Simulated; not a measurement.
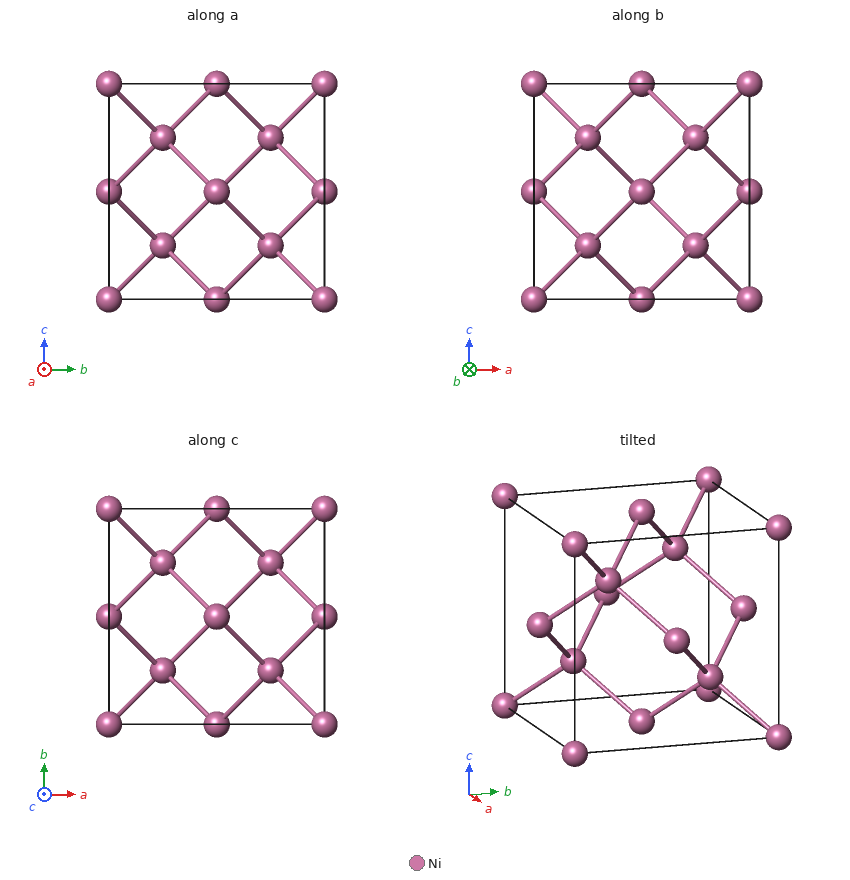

The figure gives a ball-and-stick picture of the atoms, viewed along the a axis, along the b axis, along the c axis and slightly off an axis. The frame is the conventional unit cell; atoms at its boundary are shown with their periodic copies.

Lattice parameters: a = 5.003 Å, b = 5.003 Å, c = 5.003 Å, α = 90.00°, β = 90.00°, γ = 90.00°.

From the views, write a table of Wyckoff sites.

Space group Fd-3m:1 (No. 227).
```json
{"atom": "Ni", "site": "8a", "x": "0.2500", "y": "0.7500", "z": "0.7500"}
```

The structure comes from a structure type filled with this element by a generator (whether the element takes this form wasn't checked). Atoms and cell were optimised with the program, DFT, PBEsol, plane waves (420 eV) with PAW, scalar-relativistic.

Timing: the PBEsol relaxation behind this (2 atoms in its input) took 5.2 s on 2 threads of Arm Neoverse V1. The host was shared, and the program was a development build.
